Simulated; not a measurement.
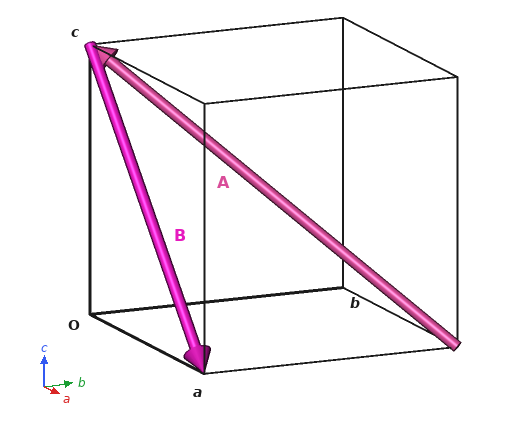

For SrHfO3, the input geometry of an electronic-structure calculation (not necessarily at equilibrium); the starting structure was generated, so it need not be a known form of this composition: each arrow starts at a corner of the unit cell and ends on its surface; where a tip isn't a corner, dashed lines run from it parallel to the axes. All values are computed from the atomic coordinates in the standard setting (tolerance 0.002 Å).

a = 4.118 Å, b = 4.118 Å, c = 4.118 Å, α = 90.00°, β = 90.00°, γ = 90.00°.

Give [uvw] of each arrow.

Answer. Arrow A runs from (1, 1, 0) to (0, 0, 1), so [−1 −1 1]; Arrow B runs from (0, 0, 1) to (1, 0, 0), so [1 0 −1].

How long is the vector ua + vb + wc in each case, and what angles do the directions make?

Answer. A 7.133 Å; B 5.824 Å. A–B: 144.7°.

Cost: the PBE single point behind this (5 atoms in its input) needed 2 s (wall time) on 2 threads (processor not recorded). The program was a development build.
